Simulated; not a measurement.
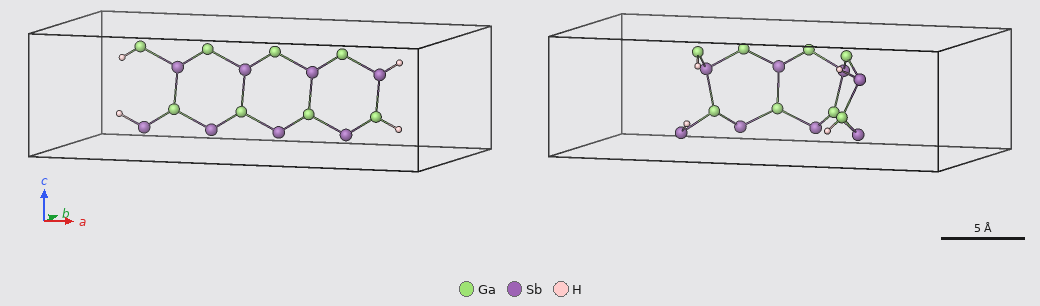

Two geometries of a wire of composition Ga2Sb2H, drawn at one scale. One is the start of a relaxation, the other its converged end. A ball-and-stick model of the cell of the calculation, with the vacuum cut short, seen slightly off an axis.

Computed with DFT PBEsol, scalar-relativistic, plane waves, PAW. Set-up: plane-wave cutoff 420 eV; k-point mesh 1 × 1 × 5; occupations gaussian; smearing width 0.05 eV; no spin polarisation; cell relaxed at fixed a, b, alpha, beta, gamma; force threshold 0.02 eV/Å; at most 45 steps.

Which one is relaxed?

Answer. The right one is the relaxed one. Case: armchair ribbon, 8 formula units a period, edges capped with H. Over 38 accepted moves (42 points after the start) the energy falls by 1.431 eV per cell of the calculation. Largest force component: 0.41 eV/Å at the start, 0.012 eV/Å at the end. The line search rejected the trial steps at points 28, 35, 37 of the run, counted from 0. At 1 point the geometry stayed and the basis and grid were re-selected for the new cell (energy shift of 3.1 meV per cell of the calculation at most each time). The largest moves relative to the structure's centre, 5.71 Å, are those of H atoms. Largest moves by element: H 5.71 Å, Ga 3.30 Å, Sb 2.80 Å. Along the periodic axis the drawn cell goes c 7.466 → 7.293 Å (−2.3 %). Some distances before and after: Ga–Sb 2.579 → 2.621 Å, Ga–Sb 2.579 → 2.599 Å, H–Sb 1.710 → 1.721 Å. Bond angles that change, for instance: Ga–Sb–H 113.4° → 93.7°, Ga–Sb–Ga 113.4° → 95.8°, Ga–Sb–H 113.4° → 97.8°. Cost: 14 min on 4 threads of Intel(R) Xeon(R) 6975P-C (Granite Rapids), on a shared host, peak memory 3.8 GiB.
